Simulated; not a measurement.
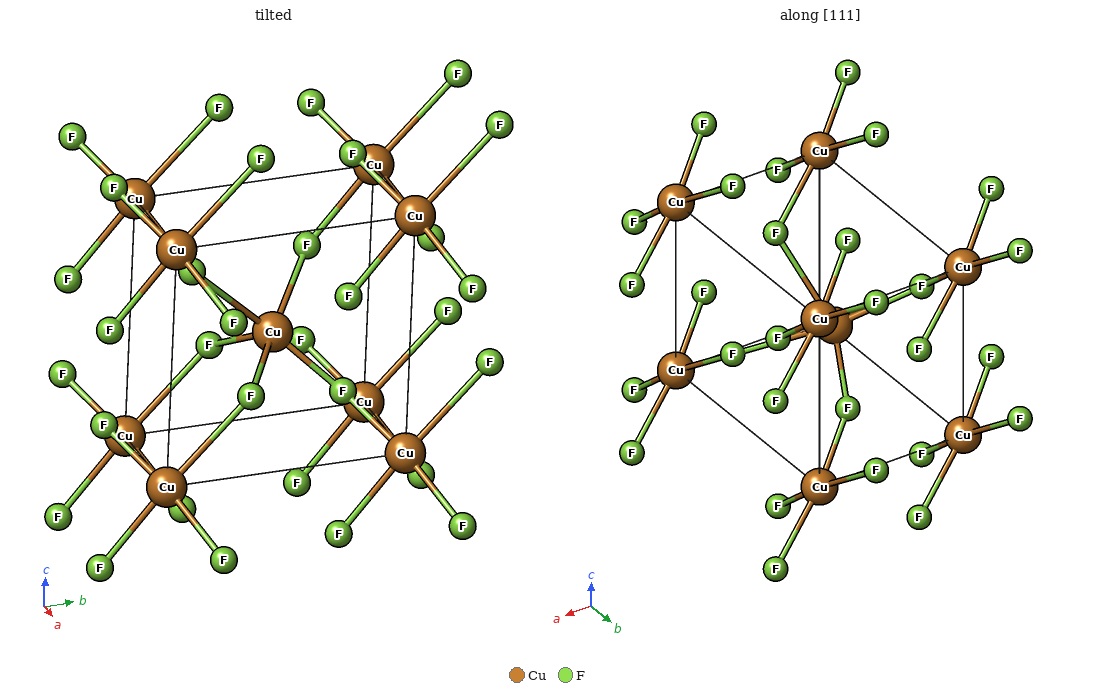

View slightly off an axis and along [111], drawn as a ball-and-stick model. One unit cell is framed, with atoms on its boundary repeated. Some atoms of the next cells are drawn as well.

Summary of the structure:

The solid is CuF2. The structure is triclinic, space group P1. Content of the cell: 2 Cu, 4 F (Z = 2).

Shown is a known structure type with the cell strained and the atoms shaken on purpose, as it stood before any relaxation. It was run through an electronic-structure code as a DFT input.

At this level of theory the cell isn't at rest (compressed, at 13 GPa and force components up to 4.3 eV/Å), so its distances can differ from those at equilibrium, the more so the softer the solid.

The run behind this (6 atoms in its input) took 80 s of wall time on one thread of Intel Xeon Platinum 8488C (Sapphire Rapids). The host was shared, and the program was a development build.
